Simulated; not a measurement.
## Photoemission of Si(111) with Li on 25 % of the top atoms and H on the rest

What would XPS and angle-resolved spectra of Si(111) with Li on 25 % of the top atoms and H on the rest look like?

Program: an electronic-structure code. Level of theory: DFT, PBE, plane-wave PAW, default files, scalar-relativistic. Results are calculated unless marked as measured.

## 1. Set-up

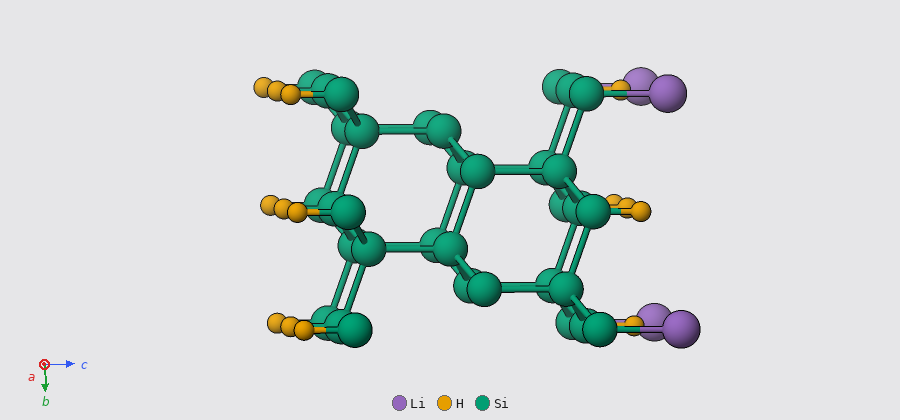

Start, viewed from the side, with the c axis across the page; lithium purple, hydrogen orange, silicon teal. Some periodic images of atoms are drawn too.

The cell holds 32 atoms: 1 Li, 7 H and 24 Si. Its edges and angles: a = 7.679 Å, b = 7.679 Å, c = 24.854 Å, α = 90.0°, β = 90.0°, γ = 60.0°. It derives from Si. How the cell was made: terminated face; group: Li; share of top atoms: 0.25; rest: H; oxygen in back bonds: 0; lower face: H. Regions: ad, 4 atoms (1 Li and 3 H); L1, 4 atoms (4 Si); L2, 4 atoms (4 Si); L3, 4 atoms (4 Si); mid, 4 atoms (4 Si); rest, 12 atoms (8 Si and 4 H). Vacuum lies along c.

## 2. Relaxing the atoms

Levels and vacuum steps follow bond lengths, so the atoms are relaxed first. 12 atoms are held to stand for the bulk. A dipole correction cancels the field between unlike faces.

input.yaml

```yaml
crystal:
  lattice:
    - [7.6791796437, 0.0, 0.0]
    - [3.8395898218, 6.6503646517, 0.0]
    - [0.0, 0.0, 24.8537769138]
  atoms:
    - { symbol: Li, position: [0.0, 0.0, 0.718352666] }
    - { symbol: H, position: [0.5, 0.0, 0.679324393] }
    - { symbol: H, position: [0.0, 0.5, 0.679324393] }
    - { symbol: H, position: [0.5, 0.5, 0.679324393] }
    - { symbol: Si, position: [0.0, 0.0, 0.624201986] }
    - { symbol: Si, position: [0.5, 0.0, 0.624201986] }
    - { symbol: Si, position: [0.0, 0.5, 0.624201986] }
    - { symbol: Si, position: [0.5, 0.5, 0.624201986] }
    - { symbol: Si, position: [0.833333333, 0.333333333, 0.592667423] }
    - { symbol: Si, position: [0.333333333, 0.333333333, 0.592667423] }
    - { symbol: Si, position: [0.833333333, 0.833333333, 0.592667423] }
    - { symbol: Si, position: [0.333333333, 0.833333333, 0.592667423] }
    - { symbol: Si, position: [0.833333333, 0.333333333, 0.498063735] }
    - { symbol: Si, position: [0.333333333, 0.333333333, 0.498063735] }
    - { symbol: Si, position: [0.833333333, 0.833333333, 0.498063735] }
    - { symbol: Si, position: [0.333333333, 0.833333333, 0.498063735] }
    - { symbol: Si, position: [0.166666667, 0.166666667, 0.466529172] }
    - { symbol: Si, position: [0.666666667, 0.166666667, 0.466529172] }
    - { symbol: Si, position: [0.166666667, 0.666666667, 0.466529172] }
    - { symbol: Si, position: [0.666666667, 0.666666667, 0.466529172] }
    - { symbol: Si, position: [0.166666667, 0.166666667, 0.371925483] }
    - { symbol: Si, position: [0.666666667, 0.166666667, 0.371925483] }
    - { symbol: Si, position: [0.166666667, 0.666666667, 0.371925483] }
    - { symbol: Si, position: [0.666666667, 0.666666667, 0.371925483] }
    - { symbol: Si, position: [0.0, 0.0, 0.34039092] }
    - { symbol: Si, position: [0.5, 0.0, 0.34039092] }
    - { symbol: Si, position: [0.0, 0.5, 0.34039092] }
    - { symbol: Si, position: [0.5, 0.5, 0.34039092] }
    - { symbol: H, position: [0.0, 0.0, 0.281647334] }
    - { symbol: H, position: [0.5, 0.0, 0.281647334] }
    - { symbol: H, position: [0.0, 0.5, 0.281647334] }
    - { symbol: H, position: [0.5, 0.5, 0.281647334] }
kpoints:
  mp_grid: { grid: [3, 3, 1] }
scf:
  occupations: { method: fermi_dirac, width: 0.02 }
  n_extra_bands: 23
hamiltonian:
  xc: pbe
  pseudopotentials: { kind: paw }
output:
  forces: true
  write_potential: true
  volumetric_format: []
efield:
  axis: 3
  dipole_correction: true
relax:
  f_tol: 0.03
  max_steps: 70
  constraints: [{ sites: [20, 21, 22, 23, 24, 25, 26, 27, 28, 29, 30, 31] }]
```

Launch:

```bash
$ dft run input.yaml --threads 4 --pin off --max-ram 11264MiB --backend cpu --events-out ev --progress --plain --runs-dir out
```

Numbers of over 12 decimals in the logs are rounded to 6 here.

Log:

```text
scf.n_extra_bands = 23 over 53 filled bands (N_el = 106.0): the run solves 76 bands
Engine: dft, aarch64-unknown-linux-gnu
Pseudopotentials: kind: paw
Pseudopotential: Li, paw, valence charge 3, recommended cutoff 420 eV (normal), Li.paw
Pseudopotential: H, paw, valence charge 1, recommended cutoff 420 eV (normal), H.paw
Pseudopotential: Si, paw, valence charge 4, recommended cutoff 420 eV (normal), Si.paw
Functional definition: PBE
  parameter kappa = 0.804
  parameter beta = 0.066725
  exchange = pbe_x(kappa = kappa, mu = beta*pi^2/3)
  correlation = pbe_c(beta = beta)
Crystal: 32 atoms, lattice volume = 1269.266 Å³
Basis set: ecut = 420 eV, 24761 PW (Γ), exchange–correlation on 108×108×360 points (8 copies of the dense FFT grid, shifted against one another)
Bands: 76, of which v1, the nominal top of the filled ones, is band 53 counted from 1 (52 counted from 0)
Symmetry: 6 space group operations
Space group: P3m1 (ITA 156), of the structure as read, at distance tolerance 1.1e-4 Å
k-points: 3 of 9 (time reversal used)
Non-local potential: Li, projectors of the file, l = 0: 3, l = 1: 2, l = 2: 1
Non-local potential: H, projectors of the file, l = 0: 2, l = 1: 1
Non-local potential: Si, projectors of the file, l = 0: 2, l = 1: 2, l = 2: 2
PAW form: soft (Blöchl's): semilocal exchange-correlation on the pseudo side does not see the compensation charge
PAW one-centre angular grid: Li, 110 points (default); XC on 64 Gauss nodes
PAW one-centre angular grid: H, 110 points (default); XC on 64 Gauss nodes
PAW one-centre angular grid: Si, 110 points (default); XC on 64 Gauss nodes
Initial density: superposition of atomic densities (neutral atoms: chi_scale 0, normalization atom), corrected by the library's trained network
Initial wavefunctions: pseudopotential atomic-orbital guess
Functional: x = pbe(κ = 0.804, μ = 0.219515), c = pbe(β = 0.066725)
SCF iter   1: F=—  HF=-15572.966194 eV  |F-HF|=—  |Δ(HF+E_count)|=         —  Δρ=2.70e-3  dr2=1.10e0  ethr=1.77e-3  p=0.746 e·Å  D=1.06e-1 V/Å  ΔV_dip=-2.64 eV  dr2_dipole=5.32e-2  V_vac-E_F(+/−)=1.56/4.21 eV  ⟨swp⟩=13.7  Hψ=1717  notcnv=0  defer=25
efield: sawtooth ramp at fractional position 0.9500 (placed from the atoms, in the widest stretch of the axis that holds none; the zero of the levels goes with the place), width 0.1000; the density the first Hamiltonian is built on has a dipole p = 0.746 e·Å; the dipole correction subtracts the counter field D = 1.06e-1 V/Å, which shifts the + side's vacuum level by -2.64 eV against the − side's; the planar-averaged density in the ramp window peaks in size at 3.9e-5 e/Å³
preconditioner: auto → Resta (q_TF=auto, 1.804 Å⁻¹)  ε∞=3.0  [insulator: Δε(μ)=0.421 eV  Ē_g=7.531 eV  σ=0.020 eV  W_gap=1.00  n_scr=134 (ndim 8)  ℏωp=10.6 eV  f_vac=0.517  D(μ)=0.00/eV (n_scr^D=0)  ε∞_Penn≈3.0  vacuum switching on, ρ_ref=4.1e-3 e/Å³]
SCF iter   2: F=—  HF=-15572.836048 eV  |F-HF|=—  |Δ(HF+E_count)|=   1.30e-1  Δρ=1.09e-3  dr2=1.32e-1  ethr=1.04e-3  p=0.613 e·Å  D=8.74e-2 V/Å  ΔV_dip=-2.17 eV  dr2_dipole=5.06e-2  V_vac-E_F(+/−)=1.93/4.10 eV  ⟨swp⟩=3.3  Hψ=362  notcnv=0  defer=47
SCF iter   3: F=—  HF=-15572.819331 eV  |F-HF|=—  |Δ(HF+E_count)|=   1.67e-2  Δρ=5.11e-4  dr2=1.29e-2  ethr=1.25e-4  p=0.733 e·Å  D=1.05e-1 V/Å  ΔV_dip=-2.60 eV  dr2_dipole=7.46e-4  V_vac-E_F(+/−)=1.68/4.28 eV  ⟨swp⟩=4.0  Hψ=312  notcnv=0  defer=47
SCF iter   4: F=—  HF=-15572.820002 eV  |F-HF|=—  |Δ(HF+E_count)|=   6.71e-4  Δρ=2.89e-4  dr2=2.58e-3  ethr=1.21e-5  p=0.736 e·Å  D=1.05e-1 V/Å  ΔV_dip=-2.61 eV  dr2_dipole=5.53e-4  V_vac-E_F(+/−)=1.62/4.23 eV  ⟨swp⟩=2.3  Hψ=318  notcnv=0  defer=47
SCF iter   5: F=—  HF=-15572.821590 eV  |F-HF|=—  |Δ(HF+E_count)|=   1.59e-3  Δρ=8.28e-5  dr2=2.82e-4  ethr=2.43e-6  p=0.773 e·Å  D=1.10e-1 V/Å  ΔV_dip=-2.74 eV  dr2_dipole=1.88e-5  V_vac-E_F(+/−)=1.51/4.25 eV  ⟨swp⟩=3.0  Hψ=297  notcnv=0  defer=47
SCF iter   6: F=—  HF=-15572.821741 eV  |F-HF|=—  |Δ(HF+E_count)|=   1.51e-4  Δρ=2.49e-5  dr2=1.95e-5  ethr=2.66e-7  p=0.782 e·Å  D=1.11e-1 V/Å  ΔV_dip=-2.77 eV  dr2_dipole=1.21e-6  V_vac-E_F(+/−)=1.48/4.25 eV  ⟨swp⟩=2.0  Hψ=328  notcnv=0  defer=47
SCF iter   7: F=-15572.821756 eV  HF=-15572.821757 eV  |F-HF|=6.16e-7  |Δ(HF+E_count)|=   1.56e-5  Δρ=6.72e-6  dr2=2.02e-6  ethr=1.84e-8  p=0.783 e·Å  D=1.12e-1 V/Å  ΔV_dip=-2.77 eV  dr2_dipole=1.32e-9  V_vac-E_F(+/−)=1.48/4.26 eV  ⟨swp⟩=13.3  Hψ=2027  notcnv=0
SCF 1 converged in 7 iterations: F = -15572.821756 eV  dr2 = 2.02e-6
  greatest PAW one-centre occupation: 1.000 electrons in one spin orbital (limit 2), on the Li atom at site 0 (counted from 0), in its partial waves of l = 0
relax step   1: F+E_penalty+E_count = -15572.82175608 eV  Δ(F+E_penalty+E_count) = +0.000e0 eV  max|allowed force component| = 3.135e0 eV/Å  Δτ_max = 0.0000 Å  (7 SCF iters, dr2 threshold 2.25e-5 eV, accepted)
Initial density: handed on by an earlier stage of this run
Initial wavefunctions: those handed on with the density
iter 1 solved again at ethr=1.36e-4 eV; its pass at ethr=3.10e-3 eV (dr2=1.44e-1 eV) is discarded
SCF iter   1: F=—  HF=-15573.398870 eV  |F-HF|=—  |Δ(HF+E_count)|=         —  Δρ=3.28e-3  dr2=1.30e-1  ethr=1.36e-4  p=0.783 e·Å  D=1.12e-1 V/Å  ΔV_dip=-2.77 eV  dr2_dipole=2.57e-3  V_vac-E_F(+/−)=1.64/4.41 eV  ⟨swp⟩=2.3  Hψ=796  notcnv=0  defer=50
efield: sawtooth ramp at fractional position 0.9539 (placed anew in the vacuum of the place that an earlier solve handed on: the zero of the levels moves with the ramp), width 0.1000; the density the first Hamiltonian is built on has a dipole p = 0.783 e·Å; the dipole correction subtracts the counter field D = 1.12e-1 V/Å, which shifts the + side's vacuum level by -2.77 eV against the − side's; the planar-averaged density in the ramp window peaks in size at 7.3e-6 e/Å³
preconditioner: auto → Resta (q_TF=auto, 1.804 Å⁻¹)  ε∞=3.0  [insulator: Δε(μ)=0.563 eV  Ē_g=7.532 eV  σ=0.020 eV  W_gap=1.00  n_scr=134 (ndim 8)  ℏωp=10.6 eV  f_vac=0.508  D(μ)=0.00/eV (n_scr^D=0)  ε∞_Penn≈3.0  vacuum switching on, ρ_ref=4.1e-3 e/Å³]
SCF iter   2: F=—  HF=-15573.379934 eV  |F-HF|=—  |Δ(HF+E_count)|=   1.89e-2  Δρ=1.59e-3  dr2=2.35e-2  ethr=1.22e-4  p=0.758 e·Å  D=1.08e-1 V/Å  ΔV_dip=-2.69 eV  dr2_dipole=6.25e-4  V_vac-E_F(+/−)=1.65/4.33 eV  ⟨swp⟩=3.3  Hψ=305  notcnv=0  defer=50
SCF iter   3: F=—  HF=-15573.382250 eV  |F-HF|=—  |Δ(HF+E_count)|=   2.32e-3  Δρ=4.03e-4  dr2=1.02e-2  ethr=2.22e-5  p=0.820 e·Å  D=1.17e-1 V/Å  ΔV_dip=-2.90 eV  dr2_dipole=3.46e-3  V_vac-E_F(+/−)=1.47/4.37 eV  ⟨swp⟩=4.0  Hψ=449  notcnv=0  defer=50
[...]
preconditioner: auto → Resta (q_TF=auto, 1.804 Å⁻¹)  ε∞=3.0  [insulator: Δε(μ)=0.853 eV  Ē_g=7.552 eV  σ=0.020 eV  W_gap=1.00  n_scr=134 (ndim 8)  ℏωp=10.6 eV  f_vac=0.508  D(μ)=0.00/eV (n_scr^D=0)  ε∞_Penn≈3.0  vacuum switching on, ρ_ref=4.1e-3 e/Å³]
SCF iter   2: F=—  HF=-15573.513361 eV  |F-HF|=—  |Δ(HF+E_count)|=   2.69e-5  Δρ=1.93e-6  dr2=1.21e-7  ethr=5.11e-10  p=0.803 e·Å  D=1.14e-1 V/Å  ΔV_dip=-2.85 eV  dr2_dipole=2.66e-8  V_vac-E_F(+/−)=1.42/4.26 eV  ⟨swp⟩=2.0  Hψ=337  notcnv=0  defer=50
SCF iter   3: F=-15573.513361 eV  HF=-15573.513361 eV  |F-HF|=1.41e-8  |Δ(HF+E_count)|=   4.63e-8  Δρ=1.11e-6  dr2=7.01e-8  ethr=9.43e-11  p=0.803 e·Å  D=1.15e-1 V/Å  ΔV_dip=-2.85 eV  dr2_dipole=7.36e-9  V_vac-E_F(+/−)=1.42/4.26 eV  ⟨swp⟩=10.7  Hψ=1408  notcnv=0
SCF 5 converged in 3 iterations: F = -15573.513361 eV  dr2 = 7.01e-8
relax step   5: F+E_penalty+E_count = -15573.51336093 eV  Δ(F+E_penalty+E_count) = -2.038e-7 eV  max|allowed force component| = 1.450e-2 eV/Å  Δτ_max = 0.0000 Å  (3 SCF iters, accepted)
NSCF: frozen V_eff on 3 k-points
the search or the solves at the SCF's close may have found levels that the self-consistency loop had missed (the run counts none). By its estimate they hold under 1e-12 electrons; where the run keeps them, the occupations were computed again with them
the band table was solved once a step of the walk had ended and its energy, with any forces and stress, was formed, with the checks that follow a solve (1778 applications of the Hamiltonian). They found nothing against the state; the energy, forces and stress were not computed again (output.eigenvalues in the input reference)
WARN: The output density's exchange-correlation potential varies sharply where the density is thin. Do not read a vacuum level from v_tot or v_xc, or from such a field of the output density. On a cell that repeats whose density bears no net charge and no dipole along the vacuum's axis use v_es (v_loc + v_h of the components); under efield.dipole_correction with no amplitude use v_es + v_field, which holds any externa [...]
SCF converged after 3 iterations
Free energy (F): -15573.513361 eV
Harris-Foulkes:  -15573.513361 eV  (|F-HF|=1.41e-8)
Internal energy: -15573.513361 eV  (E = F + TS)
E sigma→0 (E₀):  -15573.513361 eV
Fermi energy:    0.812059 eV
Dipole field:    D = 0.114463 V/Å  (p = 0.802890 e·Å, saw-weighted, corrected)
Work function:   Φ+ = 1.4168 eV   Φ− = 4.2617 eV
Levels:          The Fermi level and band energies are counted from a zero that moves with the ramp; work functions are not
--- Per-component energies (eV) ---
  E_band       = -564.945620
  E_kinetic    = 1083.054907
  E_local      = -28853.318359  (includes V_loc(G=0)·N_el)
  E_nonlocal   = 601.684113
  E_hartree    = 13944.279337
  E_xc         = -1394.904604
  E_vxc        = -1212.128880  (∫ρ·V_xc dr)
  E_paw        = -12332.631619  (= ΣΔE_a)
  E_vpaw       = -77.641675  (= ΣTr[D̂ρ^β])
  E_aug_tail   = -0.008615  (compensation charges beyond the density's cutoff)
  E_efield     = 0.045951  (sawtooth field / dipole correction)
  E_vefield    = 4.867567  (∫n·V_field dr)
  E_ewald      = 11378.285529
  E_smearing   = -0.000000  (= −TS)
  E_closure    = 0.000000  (closes the sum)
  Σ components = -15573.513361   (vs F -15573.513361, Δ=0.00e0)
--- Forces (eV/Å), atoms counted from 1 ---
  atom   1  Li    -0.00000000    -0.00000000    -0.00269079
  atom   2  H     -0.00000000     0.00188757     0.00106163
  atom   3  H      0.00163468    -0.00094378     0.00106163
  atom   4  H     -0.00163468    -0.00094378     0.00106163
  atom   5  Si    -0.00000000    -0.00000000     0.00541678
  atom   6  Si     0.00000000    -0.00266462     0.01072511
  atom   7  Si    -0.00230763     0.00133231     0.01072511
  atom   8  Si     0.00230763     0.00133231     0.01072511
  atom   9  Si    -0.00000000     0.00849903    -0.01025030
  atom  10  Si     0.00000000     0.00000000     0.01449528
  atom  11  Si    -0.00736038    -0.00424952    -0.01025030
  atom  12  Si     0.00736038    -0.00424952    -0.01025030
  atom  13  Si     0.00000000    -0.01003638    -0.00161400
  atom  14  Si    -0.00000000    -0.00000000    -0.00334675
  atom  15  Si     0.00869176     0.00501819    -0.00161400
  atom  16  Si    -0.00869176     0.00501819    -0.00161400
  atom  17  Si    -0.00030254    -0.00017467    -0.00515694
  atom  18  Si     0.00030254    -0.00017467    -0.00515694
  atom  19  Si    -0.00000000     0.00034934    -0.00515694
  atom  20  Si     0.00000000     0.00000000     0.01058445
  atom  21  Si     0.01117647     0.00645274    -0.06612362
  atom  22  Si    -0.01117647     0.00645274    -0.06612362
  atom  23  Si     0.00000000    -0.01290548    -0.06612362
  atom  24  Si    -0.00000000    -0.00000000    -0.10372117
  atom  25  Si     0.00000000     0.00000000     0.85951406
  atom  26  Si     0.00000000    -0.00013076     0.84826150
  atom  27  Si    -0.00011324     0.00006538     0.84826150
  atom  28  Si     0.00011324     0.00006538     0.84826150
  atom  29  H     -0.00000000    -0.00000000    -0.77605922
  atom  30  H     -0.00000000     0.00194785    -0.77823402
  atom  31  H      0.00168688    -0.00097392    -0.77823402
  atom  32  H     -0.00168688    -0.00097392    -0.77823402
  max |Σ_I F_I| component: 2.01e-4 eV/Å
--- Band table (eV) ---
  k-point 0: bands = [... 49 lower, -0.0686, -0.0686, 0.3787, 0.3787, 1.2316, 1.4777, 1.4777, 1.5407, ... 19 higher]
  k-point 1: bands = [... 49 lower, -0.6636, -0.5688, -0.3570, -0.0223, 1.4015, 1.6268, 2.1332, 2.1463, ... 19 higher]
  k-point 2: bands = [... 49 lower, -1.3453, -0.8251, -0.8003, -0.2389, 1.5510, 2.3272, 2.4162, 2.7934, ... 19 higher]
--- Relaxed structure (5 steps of the walk, 5 accepted, 0 SCFs on fresh bases) ---
  F+E_penalty+E_count = -15573.51336093 eV   max|allowed force component| = 1.450e-2 eV/Å
  atoms:
    - { symbol: Li, position: [0, 2.2813268675162065e-18, 0.727876] }
    - { symbol: H, position: [0.500819, -0.0016371, 0.685228] }
    - { symbol: H, position: [-0.0016371, 0.500819, 0.685228] }
    - { symbol: H, position: [0.500819, 0.500819, 0.685228] }
    - { symbol: Si, position: [0, 1.4901702101891636e-18, 0.630423] }
    - { symbol: Si, position: [0.501217, -0.00243498, 0.624017] }
    - { symbol: Si, position: [-0.00243498, 0.501217, 0.624017] }
    - { symbol: Si, position: [0.501217, 0.501217, 0.624017] }
    - { symbol: Si, position: [0.836647, 0.326706, 0.594113] }
    - { symbol: Si, position: [0.333333, 0.333333, 0.594389] }
    - { symbol: Si, position: [0.836647, 0.836647, 0.594113] }
    - { symbol: Si, position: [0.326706, 0.836647, 0.594113] }
    - { symbol: Si, position: [0.833042, 0.333916, 0.499060] }
    - { symbol: Si, position: [0.333333, 0.333333, 0.499080] }
    - { symbol: Si, position: [0.833042, 0.833042, 0.499060] }
    - { symbol: Si, position: [0.333916, 0.833042, 0.499060] }
    - { symbol: Si, position: [0.166512, 0.166512, 0.466983] }
    - { symbol: Si, position: [0.666975, 0.166512, 0.466983] }
    - { symbol: Si, position: [0.166512, 0.666975, 0.466983] }
    - { symbol: Si, position: [0.666667, 0.666667, 0.466774] }
    - { symbol: Si, position: [0.166667, 0.166667, 0.371925483] }
    - { symbol: Si, position: [0.666667, 0.166667, 0.371925483] }
    - { symbol: Si, position: [0.166667, 0.666667, 0.371925483] }
    - { symbol: Si, position: [0.666667, 0.666667, 0.371925483] }
    - { symbol: Si, position: [0.0, 0.0, 0.34039092] }
    - { symbol: Si, position: [0.500000, 0.0, 0.34039092] }
    - { symbol: Si, position: [2.7755575615628914e-17, 0.500000, 0.34039092] }
    - { symbol: Si, position: [0.5, 0.500000, 0.34039092] }
    - { symbol: H, position: [0.0, 0.0, 0.281647334] }
    - { symbol: H, position: [0.500000, 0.0, 0.281647334] }
    - { symbol: H, position: [2.7755575615628914e-17, 0.500000, 0.281647334] }
    - { symbol: H, position: [0.5, 0.500000, 0.281647334] }
```

Wall time 30 s (4 threads of Arm Neoverse V2, shared host); peak memory 1.7 GiB.

[end of part 1 of 3]

[Logs are printed without paths, hosts, clocks, repeated set-up lines and the standing remarks that a program may print on its own settings, such as how far it seeks lower states.]

[Hosts, paths, dates, database ids (printed as entryN), source tags and the programs' standing remarks are cut or masked in the printed files.]

[Maps of the electrostatic potential energy from the program leave out the sawtooth potential of an applied field or a dipole correction, so their vacuum need not be flat; work functions include it.]
